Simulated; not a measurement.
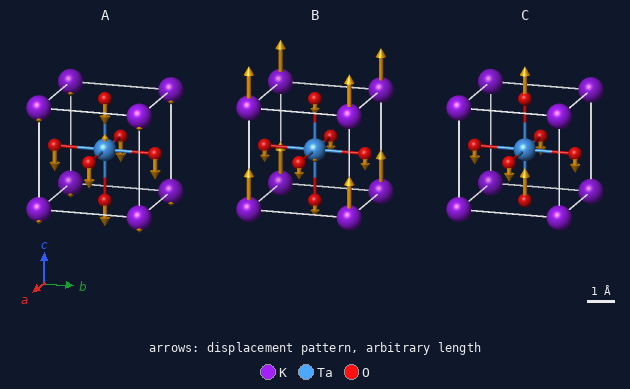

Three optical modes of a crystal of KTaO3 (a generated structure) at a fixed volume at the zone centre, in no order (one member of each degenerate set). The orange arrows give the relative displacements of the atoms. The picture is a ball-and-stick view of the cell of the calculation, seen slightly off an axis. Only the shorter bonds are drawn.

All numbers below come from an electronic-structure code, DFT PBE+D3(BJ), scalar-relativistic, plane waves, PAW. (plane-wave cutoff 420 eV; k-point mesh 8 × 8 × 8; occupations fixed; no spin polarisation)

Frequencies are those without the non-analytic (LO–TO) term.

Q: Order them from the lowest to the highest frequency (imaginary ones first).

A: A (21 cm⁻¹), B (183 cm⁻¹), C (522 cm⁻¹). A, T₁u: The O and K sublattices move against the Ta sublattice, along c; it stretches short O–Ta bonds (2.00 Å); the kinetic energy is shared as O 70 %, Ta 27 %, K 3 %. B, T₁u: The K sublattice moves against the O and Ta sublattices, along c; the kinetic energy is shared as K 82 %, O 12 %, Ta 6 %. C, T₁u: The Ta atoms stay at rest; the K atoms hardly move; all motion is along c; atoms of one kind move against one another, with no net shift of their sublattice; it stretches short O–Ta bonds (2.00 Å).

Run time: the PBE+D3(BJ) phonon run behind this needed 51 s (wall time) on 2 threads of Intel Xeon 6975P-C (Granite Rapids), with a peak memory of 1.3 GiB. Launch command: `dft run input.yaml --threads 2 --pin off --max-ram 5120MiB --backend cpu --events-out ev --progress --plain --runs-dir out`. The host was shared, and the program was a development build.
